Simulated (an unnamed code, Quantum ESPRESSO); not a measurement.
# Charging F-SiC-H chair, 1 layer, part 2 of 4

Aim: potential against charge for F-SiC-H chair, 1 layer facing a metal electrode, and the capacitance that follows.

Quantum ESPRESSO 7.5; plane-wave DFT, PBEsol, GBRV ultrasoft pseudopotentials; geometry by the unnamed code with PAW datasets.

So far: The structure; Geometry from the unnamed code.

**3. SCF with pw.x: charge -0.0247 e**

ESM with bc3 puts vacuum below and a metal electrode at the cell's upper end, z = c/2, which holds the counter charge and sets the zero of potential. tot_charge counts missing electrons, so a negative value adds electrons. The energies and forces that the log prints for charged cells are not used here.

Level of this step: plane-wave DFT, PBEsol, GBRV ultrasoft pseudopotentials (Quantum ESPRESSO 7.5).

Input file q0.in:

```
&control
  prefix = 'q0'
  outdir = './out'
  pseudo_dir = './pseudo'
  calculation = 'scf'
  tprnfor = .true.
/
&system
  ibrav = 0
  nat = 4
  ntyp = 4
  ecutwfc = 40
  ecutrho = 200
  occupations = 'smearing'
  smearing = 'fd'
  degauss = 0.004
  assume_isolated = 'esm'
  esm_bc = 'bc3'
  tot_charge = -0.0247
/
&electrons
  conv_thr = 1e-08
  mixing_beta = 0.4
  electron_maxstep = 120
  mixing_mode = 'local-TF'
/
ATOMIC_SPECIES
  H   1.0080  h_pbesol_v1.4.uspp.F.UPF
  C   12.0110  c_pbesol_v1.2.uspp.F.UPF
  Si  28.0850  si_pbesol_v1.uspp.F.UPF
  F   18.9984  f_pbesol_v1.4.uspp.F.UPF
CELL_PARAMETERS angstrom
  3.12947730949298 0.00000000000000 0.00000000000000
  -1.56473865474649 2.71020685058790 -0.00000000000000
  0.00000000000000 -0.00000000000000 19.37333333330000
ATOMIC_POSITIONS crystal
  H   0.666666666667 0.333333333333 0.070600706770
  C   0.666666666667 0.333333333333 0.127757062061
  Si  0.333333333333 0.666666666667 0.156631087541
  F   0.333333333333 0.666666666667 0.239103353795
K_POINTS automatic
  24 24 1 0 0 0
```

The run is started by

```sh
OMP_NUM_THREADS=1 mpirun -n 2 pw.x -nk 2 -in q0.in > q0.out
```

Log:

```text
Program PWSCF v.7.5 starts
[citation notice left out]

     Parallel version (MPI & OpenMP), running on       2 processor cores
     Number of MPI processes:                 2
     Threads/MPI process:                     1

     MPI processes distributed on     1 nodes
[...]
Current dimensions of program PWSCF are:
     Max number of different atomic species (ntypx) = 10
     Max number of k-points (npk) =  40000
     Max angular momentum in pseudopotentials (lmaxx) =  4
     Message from routine setup:
     using ibrav=0 with symmetry is DISCOURAGED, use correct ibrav instead

     K-points division:     npool     =       2
     Subspace diagonalization in iterative solution of the eigenvalue problem:
     a serial algorithm will be used

     G-vector sticks info
     --------------------
     sticks:   dense  smooth     PW     G-vecs:    dense   smooth      PW
     Sum         475     379    121                52887    37845    6573

     Using Slab Decomposition

     bravais-lattice index     =            0
     lattice parameter (alat)  =       5.9139  a.u.
     unit-cell volume          =    1108.8561 (a.u.)^3
     number of atoms/cell      =            4
     number of atomic types    =            4
     number of electrons       =        16.02
     number of Kohn-Sham states=           12
     kinetic-energy cutoff     =      40.0000  Ry
     charge density cutoff     =     200.0000  Ry
     scf convergence threshold =      1.0E-08
     mixing beta               =       0.4000
     number of iterations used =            8  local-TF  mixing
     Exchange-correlation= SLA  PW   PSX  PSC
                           (   1   4  10   8   0   0   0)

     Effective Screening Medium Method
     =================================
     Boundary Conditions: Vacuum-Slab-Metal
     total charge in unit cell        =  -0.0247
     grid points for fit at edges     =        4

     celldm(1)=   5.913855  celldm(2)=   0.000000  celldm(3)=   0.000000
     celldm(4)=   0.000000  celldm(5)=   0.000000  celldm(6)=   0.000000

     crystal axes: (cart. coord. in units of alat)
               a(1) = (   1.000000   0.000000   0.000000 )
               a(2) = (  -0.500000   0.866025  -0.000000 )
               a(3) = (   0.000000  -0.000000   6.190597 )

     reciprocal axes: (cart. coord. in units 2 pi/alat)
               b(1) = (  1.000000  0.577350  0.000000 )
               b(2) = ( -0.000000  1.154701  0.000000 )
               b(3) = ( -0.000000  0.000000  0.161535 )

     PseudoPot. # 1 for H  read from file:
     ./pseudo/h_pbesol_v1.4.uspp.F.UPF
     Pseudo is Ultrasoft, Zval =  1.0
     Generated by new atomic code, or converted to UPF format
     Using radial grid of  615 points,  2 beta functions with:
                l(1) =   0
                l(2) =   0
     Q(r) pseudized with  8 coefficients,  rinner =    0.700

     PseudoPot. # 2 for C  read from file:
     ./pseudo/c_pbesol_v1.2.uspp.F.UPF
     Pseudo is Ultrasoft + core correction, Zval =  4.0
     Generated by new atomic code, or converted to UPF format
     Using radial grid of  721 points,  4 beta functions with:
                l(1) =   0
                l(2) =   0
                l(3) =   1
                l(4) =   1
     Q(r) pseudized with  8 coefficients,  rinner =    1.100   1.100   1.100

     PseudoPot. # 3 for Si read from file:
     ./pseudo/si_pbesol_v1.uspp.F.UPF
     Pseudo is Ultrasoft + core correction, Zval =  4.0
     Generated by new atomic code, or converted to UPF format
     Using radial grid of  899 points,  6 beta functions with:
                l(1) =   0
                l(2) =   0
                l(3) =   1
                l(4) =   1
                l(5) =   2
                l(6) =   2
     Q(r) pseudized with  8 coefficients,  rinner =    0.900   0.900   0.900
                                                       0.900   0.900

     PseudoPot. # 4 for F  read from file:
     ./pseudo/f_pbesol_v1.4.uspp.F.UPF
     Pseudo is Ultrasoft, Zval =  7.0
     Generated by new atomic code, or converted to UPF format
     Using radial grid of  799 points,  4 beta functions with:
                l(1) =   0
                l(2) =   0
                l(3) =   1
                l(4) =   1
     Q(r) pseudized with  8 coefficients,  rinner =    0.950   0.950   0.950

     atomic species   valence    mass     pseudopotential
     H                 1.00     1.00800     H ( 1.00)
     C                 4.00    12.01100     C ( 1.00)
     Si                4.00    28.08500     Si( 1.00)
     F                 7.00    18.99840     F ( 1.00)

      6 Sym. Ops. (no inversion) found

   Cartesian axes

     site n.     atom                  positions (alat units)
         1        H      tau(   1) = (   0.5000000   0.2886751   0.4370605  )
         2        C      tau(   2) = (   0.5000000   0.2886751   0.7908925  )
         3        Si     tau(   3) = (  -0.0000000   0.5773503   0.9696400  )
         4        F      tau(   4) = (  -0.0000000   0.5773503   1.4801925  )

     number of k points=    61  Fermi-Dirac smearing, width (Ry)=  0.0040
                       cart. coord. in units 2pi/alat
        k(    1) = (   0.0000000   0.0000000   0.0000000), wk =   0.0034722
        k(    2) = (   0.0000000   0.0481125   0.0000000), wk =   0.0208333
        k(    3) = (   0.0000000   0.0962250   0.0000000), wk =   0.0208333
        k(    4) = (   0.0000000   0.1443376   0.0000000), wk =   0.0208333
        k(    5) = (   0.0000000   0.1924501   0.0000000), wk =   0.0208333
        k(    6) = (   0.0000000   0.2405626   0.0000000), wk =   0.0208333
        k(    7) = (   0.0000000   0.2886751   0.0000000), wk =   0.0208333
        k(    8) = (   0.0000000   0.3367877   0.0000000), wk =   0.0208333
        k(    9) = (   0.0000000   0.3849002   0.0000000), wk =   0.0208333
        k(   10) = (   0.0000000   0.4330127   0.0000000), wk =   0.0208333
[...]
k(   61) = (   0.3333333   0.5773503   0.0000000), wk =   0.0069444

     Dense  grid:    52887 G-vectors     FFT dimensions: (  27,  27, 180)

     Smooth grid:    37845 G-vectors     FFT dimensions: (  24,  24, 150)

     Initial potential from superposition of free atoms

     starting charge      15.9993, renormalised to      16.0247

     negative rho (up, down):  5.359E-04 0.000E+00
     Starting wfcs are   13 randomized atomic wfcs

[...]
c_bands:  3 eigenvalues not converged
     c_bands:  3 eigenvalues not converged
     c_bands:  3 eigenvalues not converged
     c_bands:  2 eigenvalues not converged
     c_bands:  2 eigenvalues not converged
     c_bands:  2 eigenvalues not converged
     c_bands:  2 eigenvalues not converged
     c_bands:  1 eigenvalues not converged
     c_bands:  1 eigenvalues not converged
     c_bands:  1 eigenvalues not converged
     c_bands:  1 eigenvalues not converged
     c_bands:  3 eigenvalues not converged
     c_bands:  3 eigenvalues not converged
     c_bands:  2 eigenvalues not converged
     c_bands:  2 eigenvalues not converged
     c_bands:  2 eigenvalues not converged
     c_bands:  1 eigenvalues not converged
[...]
negative rho (up, down):  2.607E-05 0.000E+00

[...]
total energy              =     -70.86535547 Ry
     estimated scf accuracy    <       0.00108738 Ry

     iteration # 13     ecut=    40.00 Ry     beta= 0.40
[...]
c_bands:  1 eigenvalues not converged
     c_bands:  1 eigenvalues not converged
     c_bands:  1 eigenvalues not converged
     c_bands:  3 eigenvalues not converged
     c_bands:  3 eigenvalues not converged
     c_bands:  1 eigenvalues not converged
     c_bands:  1 eigenvalues not converged
     c_bands:  2 eigenvalues not converged
     c_bands:  1 eigenvalues not converged
     c_bands:  1 eigenvalues not converged
     c_bands:  1 eigenvalues not converged
     c_bands:  3 eigenvalues not converged
     c_bands:  1 eigenvalues not converged
     c_bands:  3 eigenvalues not converged
     c_bands:  1 eigenvalues not converged
     c_bands:  2 eigenvalues not converged
     c_bands:  2 eigenvalues not converged
     c_bands:  1 eigenvalues not converged
     c_bands:  1 eigenvalues not converged
     c_bands:  1 eigenvalues not converged
     c_bands:  1 eigenvalues not converged
     c_bands:  3 eigenvalues not converged
     c_bands:  3 eigenvalues not converged
     c_bands:  2 eigenvalues not converged
     c_bands:  1 eigenvalues not converged
     c_bands:  2 eigenvalues not converged
     c_bands:  1 eigenvalues not converged
[...]
negative rho (up, down):  6.176E-05 0.000E+00

[...]
total energy              =     -70.86572228 Ry
     estimated scf accuracy    <       0.00011589 Ry

     iteration # 14     ecut=    40.00 Ry     beta= 0.40
[...]
c_bands:  1 eigenvalues not converged
     c_bands:  1 eigenvalues not converged
     c_bands:  1 eigenvalues not converged
     c_bands:  2 eigenvalues not converged
     c_bands:  1 eigenvalues not converged
     c_bands:  1 eigenvalues not converged
     c_bands:  1 eigenvalues not converged
     c_bands:  1 eigenvalues not converged
     c_bands:  1 eigenvalues not converged
     c_bands:  1 eigenvalues not converged
     c_bands:  1 eigenvalues not converged
     c_bands:  1 eigenvalues not converged
     c_bands:  2 eigenvalues not converged
     c_bands:  1 eigenvalues not converged
[...]
negative rho (up, down):  3.897E-05 0.000E+00

[...]
total energy              =     -70.86564032 Ry
     estimated scf accuracy    <       0.00081042 Ry

[...]
iteration # 21     ecut=    40.00 Ry     beta= 0.40
[...]
negative rho (up, down):  2.868E-04 0.000E+00

[...]
total energy              =     -70.86572300 Ry
     estimated scf accuracy    <       0.00000166 Ry

     iteration # 22     ecut=    40.00 Ry     beta= 0.40
[...]
c_bands:  1 eigenvalues not converged
[...]
negative rho (up, down):  2.739E-04 0.000E+00

[...]
total energy              =     -70.86572354 Ry
     estimated scf accuracy    <       0.00000021 Ry

     iteration # 23     ecut=    40.00 Ry     beta= 0.40
[...]
negative rho (up, down):  2.716E-04 0.000E+00

[...]
total energy              =     -70.86572104 Ry
     estimated scf accuracy    <       0.00000015 Ry

     iteration # 24     ecut=    40.00 Ry     beta= 0.40
[...]
negative rho (up, down):  2.755E-04 0.000E+00

[...]
total energy              =     -70.86571775 Ry
     estimated scf accuracy    <       0.00000007 Ry

     iteration # 25     ecut=    40.00 Ry     beta= 0.40
[...]
negative rho (up, down):  2.735E-04 0.000E+00

[...]
total energy              =     -70.86571694 Ry
     estimated scf accuracy    <       0.00000053 Ry

     iteration # 26     ecut=    40.00 Ry     beta= 0.40
[...]
negative rho (up, down):  2.741E-04 0.000E+00

[...]
total energy              =     -70.86571464 Ry
     estimated scf accuracy    <       0.00000012 Ry

     iteration # 27     ecut=    40.00 Ry     beta= 0.40
[...]
negative rho (up, down):  2.812E-04 0.000E+00

[...]
total energy              =     -70.86571452 Ry
     estimated scf accuracy    <       0.00000016 Ry

     iteration # 28     ecut=    40.00 Ry     beta= 0.40
[...]
negative rho (up, down):  2.869E-04 0.000E+00

[...]
End of self-consistent calculation

          k = 0.0000 0.0000 0.0000 (  4651 PWs)   bands (ev):

   -29.1970 -19.1531 -12.7386 -10.0226  -9.2560  -9.2560  -5.9436  -5.9436
    -2.1508  -1.0109  -0.6659  -0.2449

          k = 0.0000 0.0481 0.0000 (  4687 PWs)   bands (ev):

   -29.1938 -19.1283 -12.7278 -10.0367  -9.2630  -9.2630  -6.0863  -5.9765
    -2.1165  -0.9746  -0.5880  -0.1916

          k = 0.0000 0.0962 0.0000 (  4677 PWs)   bands (ev):

   -29.1845 -19.0542 -12.6963 -10.0807  -9.2834  -9.2820  -6.4703  -6.0699
    -2.0141  -0.8684  -0.4153  -0.0372

          k = 0.0000 0.1443 0.0000 (  4683 PWs)   bands (ev):

   -29.1696 -18.9316 -12.6472 -10.1589  -9.3160  -9.3093  -7.0031  -6.2099
    -1.8456  -0.6941  -0.2428   0.1597

          k = 0.0000 0.1925 0.0000 (  4710 PWs)   bands (ev):

   -29.1502 -18.7625 -12.5860 -10.2758  -9.3588  -9.3466  -7.5929  -6.3785
    -1.6138  -0.4655  -0.1574   0.3458

          k = 0.0000 0.2406 0.0000 (  4712 PWs)   bands (ev):

   -29.1274 -18.5495 -12.5222 -10.4357  -9.4108  -9.4090  -8.1527  -6.5583
    -1.3245  -0.3570  -0.0715   0.6092

[...]
the Fermi energy is    -2.1026 ev

!    total energy              =     -70.86571293 Ry
     estimated scf accuracy    <          2.7E-09 Ry
     smearing contrib. (-TS)   =      -0.00018006 Ry
     internal energy E=F+TS    =     -70.86553286 Ry

     The total energy is F=E-TS. E is the sum of the following terms:
     one-electron contribution =   -2247.45237105 Ry
     hartree contribution      =    1126.43263629 Ry
     xc contribution           =     -17.89875185 Ry
     ewald contribution        =    1068.05295375 Ry

     convergence has been achieved in  28 iterations

     negative rho (up, down):  2.869E-04 0.000E+00

     Forces acting on atoms (cartesian axes, Ry/au):

     atom    1 type  1   force =     0.00000000    0.00000000   -0.00928945
     atom    2 type  2   force =     0.00000000    0.00000000    0.01800902
     atom    3 type  3   force =     0.00000000   -0.00000000   -0.01311732
     atom    4 type  4   force =     0.00000000    0.00000000    0.00466986

     Total force =     0.024586     Total SCF correction =     0.000079

[...]
=------------------------------------------------------------------------------=
   JOB DONE.
=------------------------------------------------------------------------------=
[...]
```

Numbers from this step:

| Property | Result |
| --- | --- |
| Fermi energy | -2.103 eV |
| slope of the potential below | -0.004229 eV/Å |
| vacuum line at the lower end of the cell, over the Fermi level | 1.485 eV |
| slope of the potential above | -0.5269 eV/Å |
| vacuum line at the upper end of the cell, over the Fermi level | 2.103 eV |

Electrostatic potential energy of an electron; zero at the Fermi level. Potential energy, planar mean against z:

| z (Å) | potential energy, planar mean (eV) |
| --- | --- |
| -9 | 1.48 |
| -8 | 1.48 |
| -7 | 1.48 |
| -6 | 1.48 |
| -5 | 1.48 |
| -4 | 1.47 |
| -3 | 1.44 |
| -2 | 1.38 |
| -1 | 1.26 |
| 0 | 0.985 |
| 1 | -0.480 |
| 2 | -5.44 |
| 3 | -17.4 |
| 4 | -2.27 |
| 5 | -0.568 |
| 6 | 3.98 |
| 7 | 3.52 |
| 8 | 2.99 |
| 9 | 2.46 |

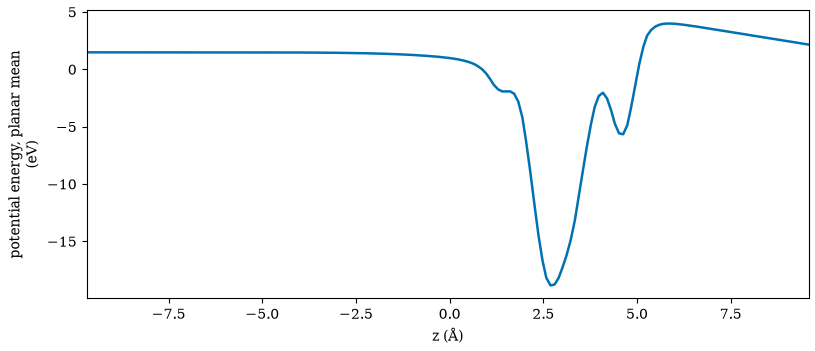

Potential energy, planar mean against z.

The run needed 28 iterations to bring the estimated error under 1e-08 Ry.

Inside the slab this potential holds the local part of the pseudopotentials, which can be repulsive at the nuclei; only its value in the vacuum has a meaning of its own.

Gauss's law asks for a slope of 180.95 q/A = -0.527 eV/Å in the gap; the run gives -0.527.

**4. SCF with pw.x: charge -0.0124 e**

The charge is stepped; where the run before has converged, its density is the start.

q1.in is the input of step 3 with these lines changed:

```diff
@@ -1,3 +1,3 @@
 &control
-  prefix = 'q0'
+  prefix = 'q1'
   outdir = './out'
@@ -18,3 +18,3 @@
   esm_bc = 'bc3'
-  tot_charge = -0.0247
+  tot_charge = -0.0124
 /
@@ -25,2 +25,3 @@
   mixing_mode = 'local-TF'
+  startingpot = 'file'
 /
```

The run is started by

```sh
cp -r out/q0.save out/q1.save
OMP_NUM_THREADS=1 mpirun -n 2 pw.x -nk 2 -in q1.in > q1.out
```

Log:

```text
[banner, memory and clock lines left out]
Program PWSCF v.7.5 starts
[...]
Message from routine setup:
[...]
number of electrons       =        16.01
     number of Kohn-Sham states=           12
     kinetic-energy cutoff     =      40.0000  Ry
     charge density cutoff     =     200.0000  Ry
[...]
number of k points=    61  Fermi-Dirac smearing, width (Ry)=  0.0040
[...]
Dense  grid:    52887 G-vectors     FFT dimensions: (  27,  27, 180)
[...]
The initial density is read from file :
[...]
negative rho (up, down):  2.867E-04 0.000E+00
     Starting wfcs are   13 randomized atomic wfcs
[...]
negative rho (up, down):  1.939E-04 0.000E+00
[...]
estimated scf accuracy    <       0.00029149 Ry
[...]
negative rho (up, down):  8.168E-05 0.000E+00
[...]
estimated scf accuracy    <       0.00020692 Ry
[...]
negative rho (up, down):  2.395E-05 0.000E+00
[...]
estimated scf accuracy    <       0.00010232 Ry
[...]
negative rho (up, down):  2.975E-05 0.000E+00
[...]
estimated scf accuracy    <       0.00003895 Ry
[...]
negative rho (up, down):  6.085E-05 0.000E+00
[...]
estimated scf accuracy    <       0.00001441 Ry
[...]
negative rho (up, down):  9.596E-05 0.000E+00
[...]
estimated scf accuracy    <       0.00000546 Ry
[...]
negative rho (up, down):  1.496E-04 0.000E+00
[...]
estimated scf accuracy    <       0.00000170 Ry
[...]
negative rho (up, down):  1.767E-04 0.000E+00
[...]
estimated scf accuracy    <       0.00000108 Ry
[...]
negative rho (up, down):  2.810E-04 0.000E+00
[...]
estimated scf accuracy    <       0.00000077 Ry
[...]
negative rho (up, down):  2.740E-04 0.000E+00
[...]
estimated scf accuracy    <       0.00000017 Ry
[...]
negative rho (up, down):  2.698E-04 0.000E+00
[...]
estimated scf accuracy    <       0.00000012 Ry
[...]
negative rho (up, down):  2.905E-04 0.000E+00
[...]
estimated scf accuracy    <       0.00000015 Ry
[...]
negative rho (up, down):  2.929E-04 0.000E+00
[...]
estimated scf accuracy    <       0.00000003 Ry
[...]
negative rho (up, down):  2.912E-04 0.000E+00
[...]
estimated scf accuracy    <       0.00000002 Ry
[...]
negative rho (up, down):  2.912E-04 0.000E+00
[...]
estimated scf accuracy    <       0.00000002 Ry
[...]
negative rho (up, down):  2.923E-04 0.000E+00
[...]
estimated scf accuracy    <       0.00000002 Ry
[...]
negative rho (up, down):  2.939E-04 0.000E+00
[...]
estimated scf accuracy    <       0.00000001 Ry
[...]
negative rho (up, down):  2.970E-04 0.000E+00
[...]
the Fermi energy is    -3.6864 ev
!    total energy              =     -70.86310324 Ry
     estimated scf accuracy    <          1.7E-09 Ry
     smearing contrib. (-TS)   =      -0.00012346 Ry
     internal energy E=F+TS    =     -70.86297977 Ry
[...]
one-electron contribution =   -2245.92226264 Ry
     hartree contribution      =    1124.89983437 Ry
     xc contribution           =     -17.89350526 Ry
     ewald contribution        =    1068.05295375 Ry
     convergence has been achieved in  18 iterations
     negative rho (up, down):  2.970E-04 0.000E+00
[...]
Total force =     0.018289     Total SCF correction =     0.000140
[...]
```

Numbers from this step:

```
Fermi energy                                                   : -3.686 eV
slope of the potential below                                   : -0.003682 eV/Å
vacuum line at the lower end of the cell, over the Fermi level : 1.280 eV
slope of the potential above                                   : -0.2645 eV/Å
vacuum line at the upper end of the cell, over the Fermi level : 3.686 eV
```

The electrode's potential over the Fermi level goes from 2.103 to 3.686 eV, the far face's from 1.485 to 1.280 eV.

[end of part 2 of 4]

[Logs are printed without paths, hosts, clocks, repeated set-up lines and the standing remarks that a program may print on its own settings, such as how far it seeks lower states.]

[Hosts, paths, dates, database ids (printed as entryN), source tags and the programs' standing remarks are cut or masked in the printed files.]

[Maps of the electrostatic potential energy from the unnamed code leave out the sawtooth potential of an applied field or a dipole correction, so their vacuum need not be flat; planar profiles and work functions include it.]
